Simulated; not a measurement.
Input of the run:

```
crystal:
  lattice:
    - [2.9771910327, 0.0, 0.0]
    - [0.0, 3.2413033463, 0.0]
    - [0.0, 0.0, 5.3621140586]
  atoms:
    - { symbol: Sc, position: [0.0, 0.0, 0.0] }
    - { symbol: Al, position: [0.5, 0.5, 0.5] }
    - { symbol: "N", position: [0.0, 0.5, 0.2629876092] }
    - { symbol: "N", position: [0.0, 0.5, 0.7370123908] }
basis:
  ecutwfc: 420
kpoints:
  mp_grid: { grid: [16, 14, 10] }
  band_path:
    path:
      - [[0.0, 0.0, 0.0], [0.5, 0.0, 0.0], [0.5, 0.5, 0.0], [0.0, 0.5, 0.0], [0.0, 0.0, 0.0], [0.0, 0.0, 0.5], [0.5, 0.0, 0.5], [0.5, 0.5, 0.5], [0.0, 0.5, 0.5], [0.0, 0.0, 0.5]]
      - [[0.5, 0.0, 0.0], [0.5, 0.0, 0.5]]
      - [[0.0, 0.5, 0.0], [0.0, 0.5, 0.5]]
      - [[0.5, 0.5, 0.0], [0.5, 0.5, 0.5]]
    npoints: 14
hamiltonian:
  xc: pbe
scf:
  occupations: { method: gaussian, width: 0.1 }
  n_extra_bands: 10
output:
  forces: true
  stress: true
  eigenvalues: true
  populations: true
  dos: { projected: true, de: 0.02, nscf_kmesh: { grid: [20, 17, 12] } }
  bader: true
  write_density: true
  write_potential: true
  elf: true
  volumetric_format: npy
```

Run as:
```bash
dft run input.yaml --threads 1 --pin off --max-ram 2560MiB --backend cpu --events-out ev --progress --plain --runs-dir out
```

What does the calculation give for the electronic structure? The path is Γ–X–S–Y–Γ–Z–U–R–T–Z|X–U|Y–T|S–R.

A metal: 2 bands cross the Fermi level along this path. At R the nearest levels lie 0.50 eV below and 2.31 eV above the Fermi level. The density of states at the Fermi level is about 1.5 per eV and cell (mean within 0.25 eV), or 0.38 per atom. By projected weight, the states within 0.3 eV of the Fermi level are N 2p (55 %) and Sc 3d (35 %).

The structure is an invented one, so it need not be a known or stable phase.

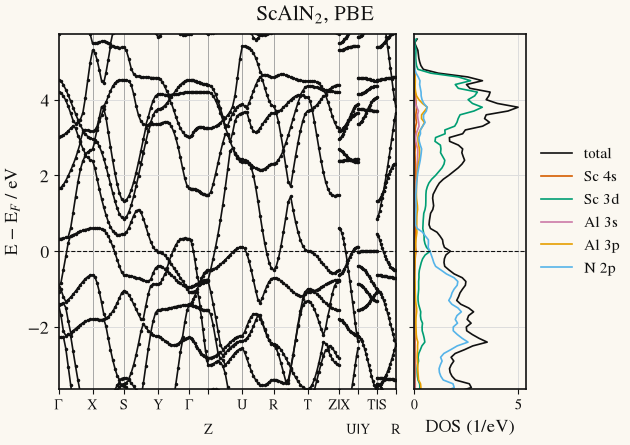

Band structure and density of states. Energies are counted from the Fermi level. The partial curves are projected on Löwdin-orthogonalised atomic shells.

The PBE single point behind this (4 atoms in its input) took 69 s of wall time on one thread of Arm Neoverse V2, with a peak memory of 0.75 GiB. The host was shared, and the program was a development build.
